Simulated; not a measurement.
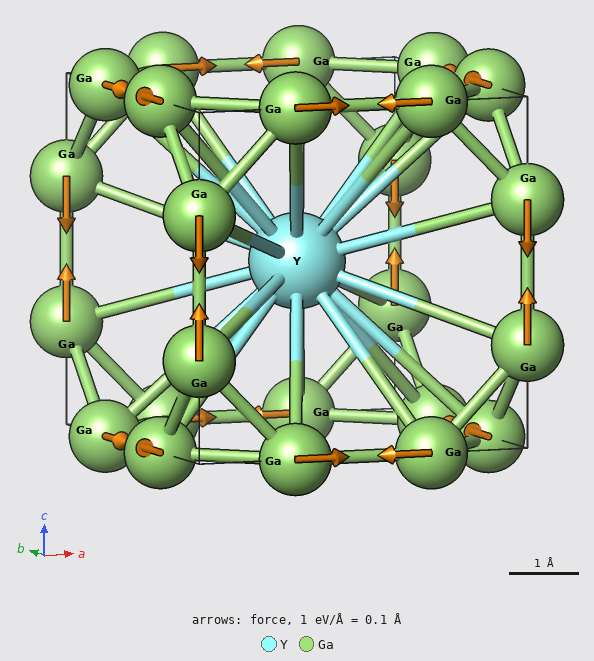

Starting geometry of a crystal of YGa$_{6}$ (a generated structure, set up in Pm-3m) with the computed forces as orange arrows. Style: ball-and-stick. Shown: the cell of the calculation, slightly off an axis.

These are results of DFT, PAW plane waves, PBE, not measurements.

Input
```yaml
crystal:
  lattice:
    - [5.171717, 0.0, 0.0]
    - [0.0, 5.171717, 0.0]
    - [0.0, 0.0, 5.171717]
  atoms:
    - { symbol: "Y", position: [0.5, 0.5, 0.5] }
    - { symbol: Ga, position: [0.293, 0.0, 0.0] }
    - { symbol: Ga, position: [0.0, 0.293, 0.0] }
    - { symbol: Ga, position: [0.707, 0.0, 0.0] }
    - { symbol: Ga, position: [0.0, 0.707, 0.0] }
    - { symbol: Ga, position: [0.0, 0.0, 0.293] }
    - { symbol: Ga, position: [0.0, 0.0, 0.707] }
  symmetry: { tolerance: 0.0003 }
kpoints:
  mp_grid: { grid: [4, 4, 4], shift: [0, 0, 0] }
magnetization:
  spin_polarized: false
scf:
  occupations: { method: fermi_dirac }
hamiltonian:
  pseudopotentials: { kind: paw }
  xc: pbe
basis:
  ecutwfc: 420
output:
  forces: true
  stress: true
  eigenvalues: true
  write_density: true
  write_potential: true
  elf: true
  volumetric_format: npy
relax:
  max_steps: 40
  cell: {}
```

Launched with:
```bash
dft run input.yaml --threads 1 --pin off --max-ram 2560MiB --backend cpu --events-out ev --progress --plain --runs-dir out
```

### Is this structure relaxed? If not, where do the atoms go?

It isn't relaxed: the largest force vector, on Ga atoms, is 8.65 eV/Å. The atoms end up moving mostly along the starting forces (cosine between the two patterns 1.00). The largest moves relative to the cell, 0.079 Å, are those of Ga2, Ga3, Ga4, Ga5, Ga6 and Ga7. Ga2 goes along +a. Y stays in place. The drawn cell changes as follows: a = b = c 5.172 → 5.932 Å (+14.7 %); the volume changes by +50.9 %. Near-neighbour distances that change, for instance: Y1–Ga2 3.810 → 4.349 Å, Ga2–Ga3 2.143 → 2.570 Å, Ga2–Ga4 2.141 → 2.298 Å. The space group stays Pm-3m (No. 221). The energy falls by 8.161 eV per cell of the calculation in 7 accepted moves (9 points after the start). Largest force component: 8.6 eV/Å at the start, 0.0025 eV/Å at the end. The pressure goes from 46.08 to −0.02 GPa. The SCF was repeated twice at an unchanged geometry on a basis and grid sized afresh for the cell, which shifted the energy by 0.160 eV per cell of the calculation at most. The run took of the order of 90 core-seconds on a shared host.
